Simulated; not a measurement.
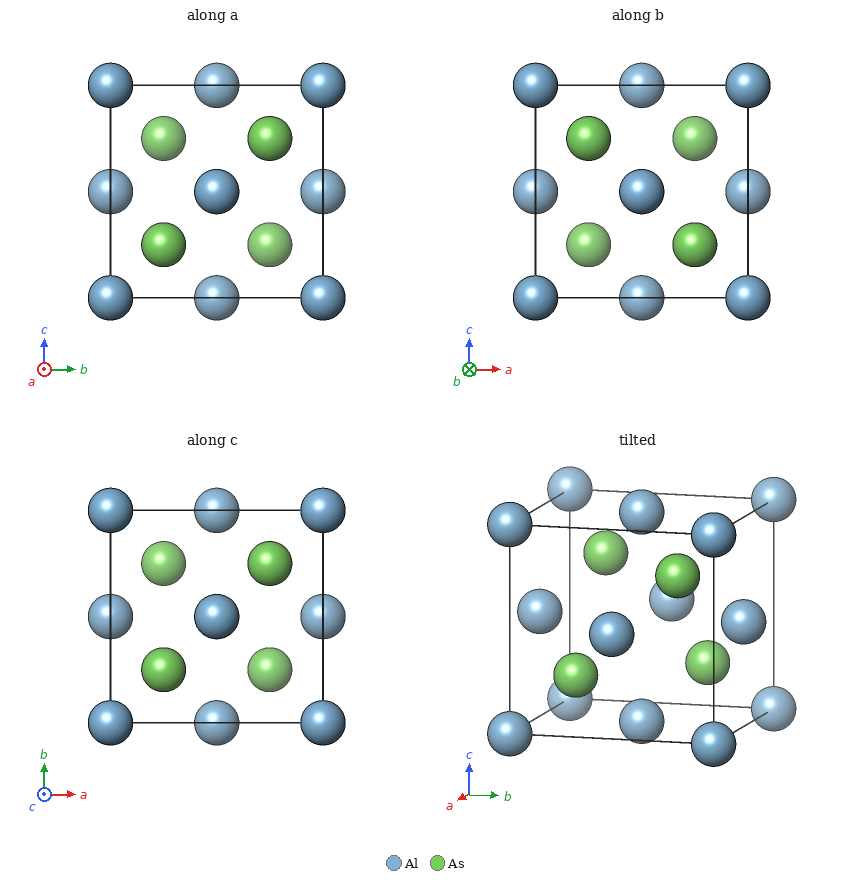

Spheres-only representation of a periodic structure, projected along the a axis, along the b axis, along the c axis and slightly off an axis. The edges of the conventional unit cell are marked.

Lattice parameters: a = 5.6778 Å, b = 5.6778 Å, c = 5.6778 Å, α = 90.000°, β = 90.000°, γ = 90.000°.

### Express the structure as a CIF with its space group and independent sites.

```cif
data_structure
_symmetry_space_group_name_H-M 'F -4 3 m'
_symmetry_Int_Tables_number 216
_cell_length_a 5.6778
_cell_length_b 5.6778
_cell_length_c 5.6778
_cell_angle_alpha 90.000
_cell_angle_beta 90.000
_cell_angle_gamma 90.000
_cell_volume 183.04
loop_
_atom_site_label
_atom_site_type_symbol
_atom_site_symmetry_multiplicity
_atom_site_Wyckoff_symbol
_atom_site_fract_x
_atom_site_fract_y
_atom_site_fract_z
_atom_site_occupancy
Al1 Al 4 a 0.0000 0.0000 0.0000 1
As1 As 4 d 0.2500 0.2500 0.7500 1
```

The structure was taken from a structure type filled with these elements by a generator (whether the compound takes this form wasn't checked). Earlier steps of the study may have refined or changed the cell and positions. The program was used for an electronic-structure calculation on it.
